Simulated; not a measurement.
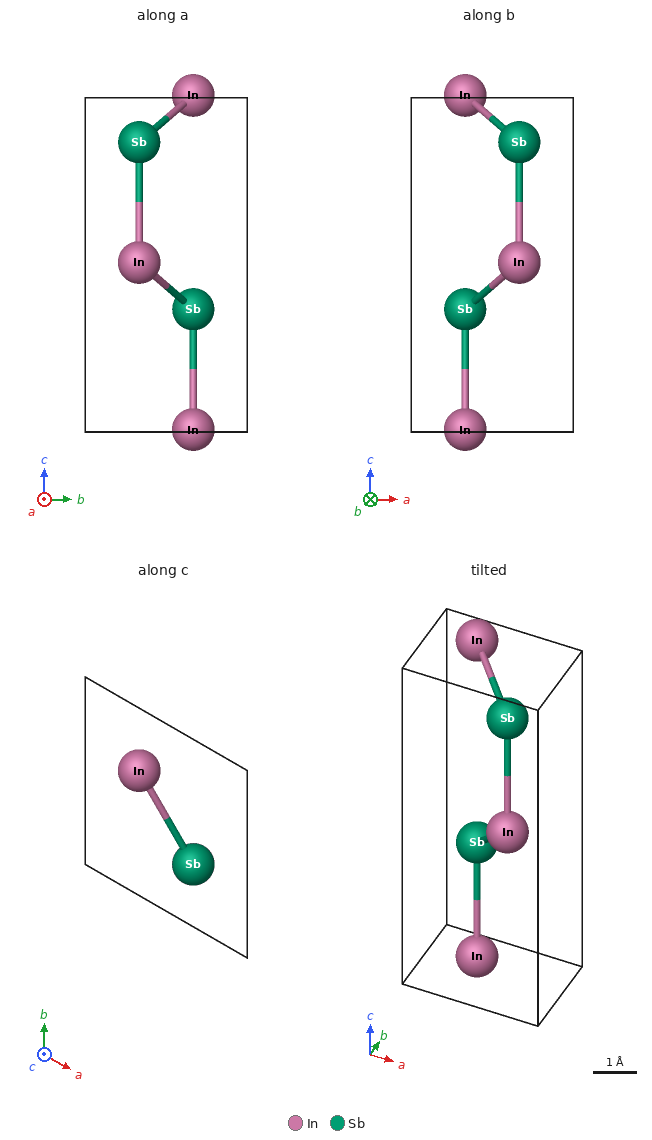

The image is a ball-and-stick drawing of a crystal, viewed along the a axis, along the b axis, along the c axis and slightly off an axis. Lines trace the edges of the conventional unit cell.

Lattice parameters: a = 4.393 Å, b = 4.393 Å, c = 7.832 Å, α = 90.00°, β = 90.00°, γ = 120.00°. Put a along x and b in the xy plane.

Q: Give the atomic positions as a POSCAR file, with free fractional coordinates to two decimals.

A:
```
In Sb
1.0
     4.393    0.000    0.000
    -2.197    3.805    0.000
     0.000    0.000    7.832
In Sb
2 2
Direct
  0.3333 0.6667 0.01
  0.6667 0.3333 0.51
  0.3333 0.6667 0.37
  0.6667 0.3333 0.87
```

Its origin is a structure type filled with these elements by a generator (whether the compound takes this form wasn't checked). The cell was then strained or its atoms displaced on purpose. It went into a calculation with the program.

Time and hardware: the HSE06 single point behind this (4 atoms in its input) needed 3.4 min on 4 threads of Intel Xeon at 2.5 GHz (Skylake/Cascade Lake), with a peak memory of 2.3 GiB. The host was shared, and the program was a development build.
